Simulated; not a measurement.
## Single-point calculation of HfN (part 2 of 2)

The same run, continued: HfN (slab, 14 atoms in the cell); DFT PBEsol, scalar-relativistic, plane waves, PAW, no spin polarisation; cutoff 420 eV, 11×8×1 k-mesh, Gaussian smearing of 0.1 eV. It belongs to a series of runs on one base structure; here: (1 1 0) slab cut from the bulk.

Geometry of the input (Å; fractional positions):
```
3.1831  0.0000  0.0000
0.0000  4.5016  0.0000
0.0000  0.0000  24.5492
Hf 0.5000  0.0000  0.3055
N  0.5000  0.5000  0.3055
Hf 0.0000  0.5000  0.3703
N  0.0000  0.0000  0.3703
Hf 0.5000  0.0000  0.4352
N  0.5000  0.5000  0.4352
Hf 0.0000  0.5000  0.5000
N  0.0000  0.0000  0.5000
Hf 0.5000  0.0000  0.5648
N  0.5000  0.5000  0.5648
Hf 0.0000  0.5000  0.6297
N  0.0000  0.0000  0.6297
Hf 0.5000  0.0000  0.6945
N  0.5000  0.5000  0.6945
```

### Output, continued
```
  k-point 1: bands = ["-53.9517", "-53.9517", "-53.7724", "-53.7285", "-53.7141", "-53.5163", "-53.5163", "-23.0187", "-22.9844", "-22.9577", "-22.8334", "-22.7403", "-22.7239", "-22.6171", "-22.5456", "-22.4642", "-22.4585", "-22.4303", "-22.4078", "-22.3857", "-22.2998", "-22.2472", "-22.2234", "-22.2182", "-22.1770", "-22.1457", "-22.0381", "-22.0356", "-8.2922", "-7.5989", "-7.3637", "-6.8701", "-6.8576", "-5.2652", "-5.2389", "-3.9545", "-3.9541", "-3.9420", "-3.9420", "-3.9150", "-3.9150", "-3.8914", "-3.8914", "-3.8750", "-3.8748", "-3.8407", "-3.8407", "-3.8136", "-3.8136", "-3.7208", "-3.7099", "-3.7093", "-3.6888", "-3.6880", "-3.6732", "-3.6718", "-3.6693", "-3.6659", "-3.6532", "-3.6531", "-3.6525", "-3.6451", "-3.6378", "-3.6353", "-3.6324", "-3.6259", "-3.6160", "-3.6160", "-3.6100", "-3.6075", "-3.4631", "-3.4631", "-3.4382", "-3.4366", "-3.4347", "-3.4345", "-3.4342", "-3.4334", "-3.4170", "-3.4168", "-3.4103", "-3.4086", "-3.3816", "-3.3607", "1.3150", "1.5213", "2.5022", "2.8393", "3.0924", "3.1330", "3.2657", "3.3783", "3.4346", "3.8437", "3.9772", "4.2819", "4.3581", "4.5693", "4.8826", "4.9079", "5.7488", "5.8023", "6.1072", "6.5418", "6.7297", "7.0027", "7.7956", "8.3131", "8.6683", "8.9494", "9.0456", "9.1370", "9.4732", "9.6800", "9.6810", "9.9502", "10.3716", "10.5045", "10.5776", "11.4145", "11.4204", "11.5615", "11.6238", "11.8727", "11.9267", "12.1068", "12.4464", "12.5100", "12.5498", "12.6228", "12.7021"]
  k-point 2: bands = ["-53.9513", "-53.9513", "-53.7655", "-53.7277", "-53.7203", "-53.5174", "-53.5173", "-23.0910", "-23.0395", "-22.9410", "-22.9255", "-22.7178", "-22.6859", "-22.6494", "-22.4966", "-22.4349", "-22.4308", "-22.4150", "-22.3977", "-22.3785", "-22.2955", "-22.2454", "-22.2435", "-22.2199", "-22.1726", "-22.1359", "-22.0506", "-22.0493", "-7.9857", "-7.3348", "-7.2490", "-6.7213", "-6.6507", "-5.0959", "-5.0669", "-3.9544", "-3.9540", "-3.9417", "-3.9417", "-3.9093", "-3.9093", "-3.8913", "-3.8913", "-3.8735", "-3.8732", "-3.8124", "-3.8124", "-3.8095", "-3.8088", "-3.7044", "-3.7026", "-3.6980", "-3.6854", "-3.6824", "-3.6716", "-3.6667", "-3.6649", "-3.6600", "-3.6560", "-3.6490", "-3.6448", "-3.6410", "-3.6390", "-3.6375", "-3.6315", "-3.6303", "-3.6133", "-3.6115", "-3.6096", "-3.5932", "-3.4504", "-3.4502", "-3.4370", "-3.4348", "-3.4337", "-3.4322", "-3.4282", "-3.4265", "-3.4165", "-3.4164", "-3.4103", "-3.4087", "-3.3673", "-3.3372", "0.9109", "1.0790", "2.0542", "2.2148", "2.6471", "2.9688", "3.0964", "3.1253", "3.1388", "3.6668", "3.6694", "3.7110", "3.9499", "4.2268", "4.7050", "4.7670", "4.9769", "4.9949", "5.9305", "6.4890", "6.5261", "6.7559", "7.8468", "8.1468", "8.7250", "8.8456", "9.6266", "9.6783", "9.9016", "10.0442", "10.1901", "10.4259", "10.5444", "10.9260", "11.2355", "11.4200", "11.5372", "11.8597", "11.8761", "12.1107", "12.2712", "12.5971", "12.6177", "12.8139", "12.9385", "12.9625", "13.2929"]
  k-point 29: bands = ["-53.9314", "-53.9314", "-53.7259", "-53.7162", "-53.7054", "-53.4979", "-53.4977", "-23.1278", "-23.0986", "-22.9938", "-22.9041", "-22.8623", "-22.8562", "-22.8512", "-22.7724", "-22.7389", "-22.6438", "-22.6043", "-22.5112", "-22.4335", "-22.4285", "-22.3834", "-22.2610", "-22.2422", "-22.2358", "-22.2302", "-22.2179", "-22.1575", "-6.8769", "-6.7780", "-6.5923", "-6.3486", "-6.2590", "-4.6069", "-4.6028", "-3.9334", "-3.9334", "-3.9305", "-3.9304", "-3.9066", "-3.9066", "-3.8874", "-3.8874", "-3.8739", "-3.8739", "-3.8329", "-3.8329", "-3.6910", "-3.6867", "-3.6809", "-3.6729", "-3.6677", "-3.6643", "-3.6634", "-3.6553", "-3.6550", "-3.6475", "-3.6446", "-3.6444", "-3.6374", "-3.6369", "-3.6359", "-3.6327", "-3.6245", "-3.6244", "-3.6243", "-3.6189", "-3.5823", "-3.5482", "-3.5251", "-3.4538", "-3.4534", "-3.4391", "-3.4372", "-3.4344", "-3.4323", "-3.4212", "-3.4199", "-3.4003", "-3.4003", "-3.3632", "-3.3576", "-3.2717", "-3.2504", "0.2369", "0.3313", "1.1803", "1.3372", "2.2579", "2.3756", "2.7231", "2.7809", "2.8320", "2.8337", "2.8522", "3.0780", "3.2001", "3.2251", "3.2543", "4.1247", "4.2205", "4.5423", "4.5571", "5.4420", "5.4425", "9.3335", "9.3444", "10.2476", "10.2938", "10.3291", "10.3390", "10.8986", "11.0513", "11.0882", "11.1359", "11.4132", "11.5360", "11.6848", "11.7571", "11.9739", "12.1885", "12.2196", "12.5661", "12.6239", "12.6825", "13.5428", "13.5657", "14.2019", "14.2516", "14.6069", "14.6108"]
```

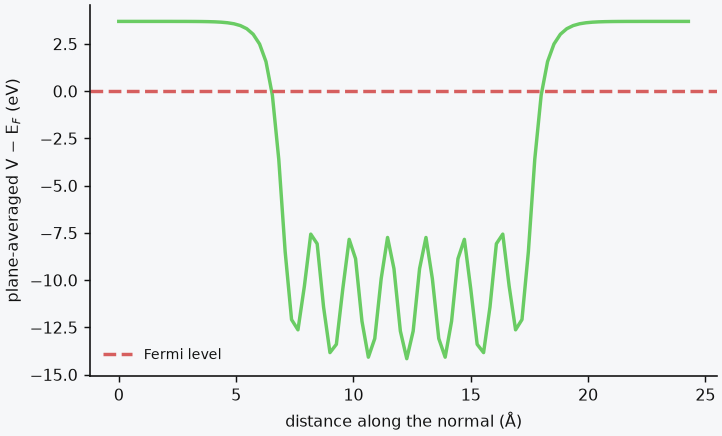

**Figure 1.** Plane average of the electrostatic potential energy of an electron across the cell, from the Fermi level. The vacuum level lies 3.69 eV above the Fermi level.

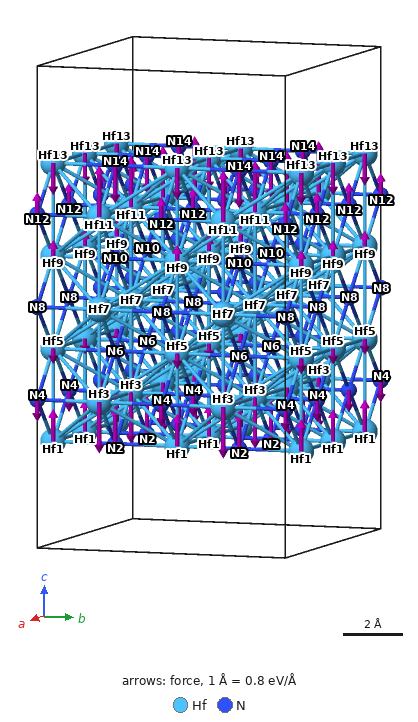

**Figure 2.** Forces on the atoms as pink arrows (ball-and-stick view of the 3 × 2 repeat of the cell, with the vacuum cut short, seen slightly off an axis; atoms are numbered from 1 in the order of the input). The largest act on Hf3, Hf11 (1.41 eV/Å); N2, N14 (1.04 eV/Å); Hf1, Hf13 (0.89 eV/Å); N4, N12 (0.61 eV/Å), among others. The geometry is not a stationary point of this energy.

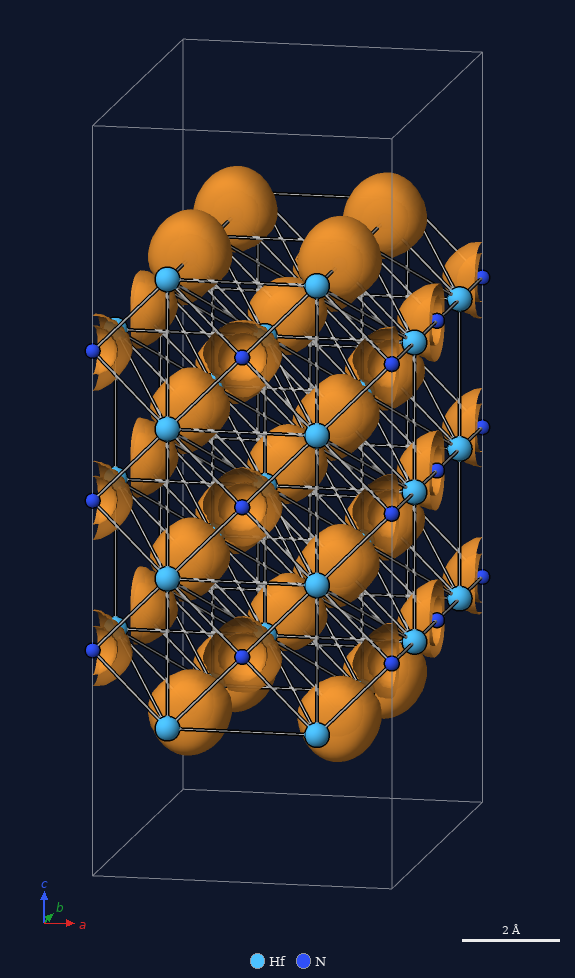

**Figure 3.** Isosurface of the ELF at 0.75 (orange), seen slightly off an axis. Core shells and regions of very low density are left out. Sticks mark near contacts. Counts are for one cell; the picture repeats the cell along the surface. Profiles from the grid: Hf–N (2.25 Å): the ELF peaks at about 0.80 in the valence shell of N, 0.6 Å from its nucleus, and drops to about 0.15 between the two atoms; no shared pair; the contact is polar. Hf–Hf (3.18 Å): the ELF is about 0.15 at the midpoint (no localised pair between them). In a PAW calculation such maps are meaningful between the atoms, not at the nuclei.

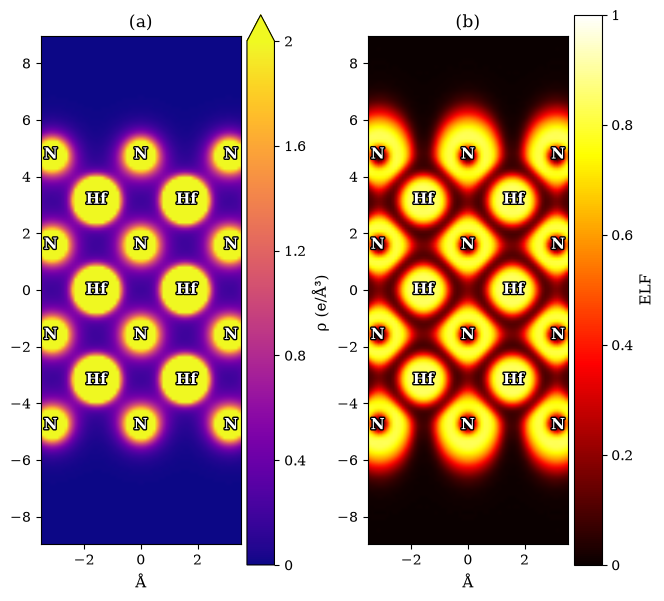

**Figure 4.** (a) valence pseudo-density; (b) ELF on the (010) plane of the calculation cell, a cut from vacuum to vacuum. The plane passes through N and Hf nuclei. Hf–N (2.25 Å): the density is about 0.53 e/Å³ at the midpoint; the ELF peaks at about 0.80 in the valence shell of N, 0.6 Å from its nucleus, and drops to about 0.15 between the two atoms; a polar contact without a shared pair, in a metal. Hf–Hf (3.18 Å): the density is about 0.19 e/Å³ at the midpoint; the ELF is about 0.15 at the midpoint (no shared electron pair). The density dies away to nearly zero in the vacuum. The strong features right at Hf lie inside the PAW spheres (semicore, d or f shells) and say nothing about bonding.

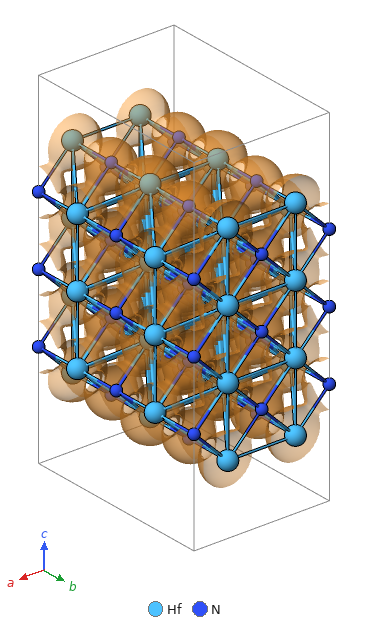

**Figure 5.** Isosurface of the valence charge density (pseudo) at 0.4 e/Å³ (orange), seen at an oblique angle. Sticks mark near contacts. At this value the density is joined into sheets; it holds about 90 % of the electrons treated as valence (semicore included). It is pinched off along the Hf–Hf (3.18 Å) contacts. On the grid the lowest density along these lines, outside the cores, is 0.51 e/Å³ (Hf–N, 2.25 Å) and 0.19 e/Å³ (Hf–Hf, 3.18 Å).

### Results in brief

| quantity | value |
| --- | --- |
| outcome | converged |
| electrons treated | 217 |
| free energy | −111856.1125 eV |
| work function, top face | 3.69 eV |
| work function, bottom face | 3.69 eV |
| Fermi energy | 8.803 eV |
| gap on the k-point mesh | none (metallic) |
| work function (upper face) | 3.69 eV |
| largest force (length of the vector) | 1.413 eV/Å |
| hardware | 2 threads of Intel Xeon (Granite Rapids), 64 GiB of memory available, shared host |
| wall time | 72 s (CPU time 2.4 min) |
| peak memory | 1.5 GiB |

### Notes

The program warns: the exchange-correlation potential is rough where the density is thin. Spin–orbit coupling is left out, which matters for Hf. The cell holds an odd number of electrons but the run has no spin polarisation.
